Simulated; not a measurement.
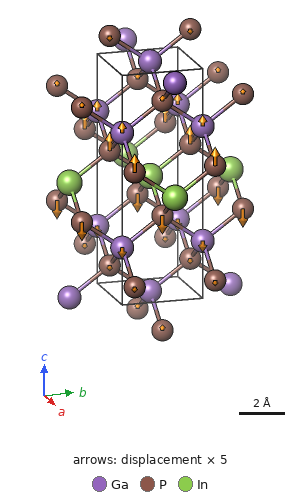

A relaxation of a crystal of InGa3P4 (a generated structure, set up in P-4m2). The starting structure is drawn; orange arrows show the displacements (the part carried along by the change of the cell is left out), 5 times their true length.

A ball-and-stick model of the cell of the calculation, seen slightly off an axis.

Level of theory: DFT, PBE, plane waves, PAW.

Input
```yaml
crystal:
  lattice:
    - [3.7642533622, 0.0, 0.0]
    - [0.0, 3.7642533622, 0.0]
    - [0.0, 0.0, 10.6469163141]
  atoms:
    - { symbol: Ga, position: [0.0, 0.0, 0.75] }
    - { symbol: P, position: [0.0, 0.5, 0.875] }
    - { symbol: Ga, position: [0.5, 0.5, 0.0] }
    - { symbol: P, position: [0.5, 0.0, 0.125] }
    - { symbol: Ga, position: [0.0, 0.0, 0.25] }
    - { symbol: P, position: [0.0, 0.5, 0.375] }
    - { symbol: In, position: [0.5, 0.5, 0.5] }
    - { symbol: P, position: [0.5, 0.0, 0.625] }
kpoints:
  mp_grid: { grid: [6, 6, 2] }
hamiltonian:
  xc: pbe
scf:
  occupations: { method: fermi_dirac, width: 0.02 }
relax:
  f_tol: 0.005
  cell: {}
output:
  write_density: true
  write_potential: true
  elf: true
  volumetric_format: npy
```

Command:
```bash
dft run input.yaml --threads 4 --pin off --max-ram 6451MiB --backend cpu --events-out ev --progress --plain --runs-dir out
```

Q: What did the optimiser do to the structure, and how much energy did it gain?

A: After 5 accepted moves (7 points after the start) the energy has fallen by 1.689 eV per cell of the calculation. The largest force component goes from 2.6 to 0.0012 eV/Å. The pressure goes from 18.13 to 0.00 GPa. The SCF was repeated twice at an unchanged geometry on a basis and grid sized afresh for the cell, which shifted the energy by 12.4 meV per cell of the calculation at most. The largest moves relative to the cell, 0.18 Å, are those of P6 and P8. P6 goes along −c. Largest moves by element: P 0.18 Å, Ga 0.11 Å. In stays in place. The volume changes by +17.6 %, with a = b 3.764 → 3.967 Å (+5.4 %), c 10.647 → 11.275 Å (+5.9 %). Near-neighbour distances that change, for instance: In7–P8 2.305 → 2.541 Å, Ga1–P2 2.305 → 2.402 Å, Ga1–P8 2.305 → 2.394 Å. Bond angles that change, for instance: P6–In7–P6 109.5° → 102.6°, In7–P8–In7 109.5° → 102.6°, P6–In7–P8 109.5° → 113.0°. The space group stays P-4m2 (No. 115).

Cost: a run of the PBE relaxation behind this (8 atoms in its input) took 34 s of wall time on 4 threads of Arm Neoverse V1, with a peak memory of 0.55 GiB. The host was shared with other jobs. The program was a development build.
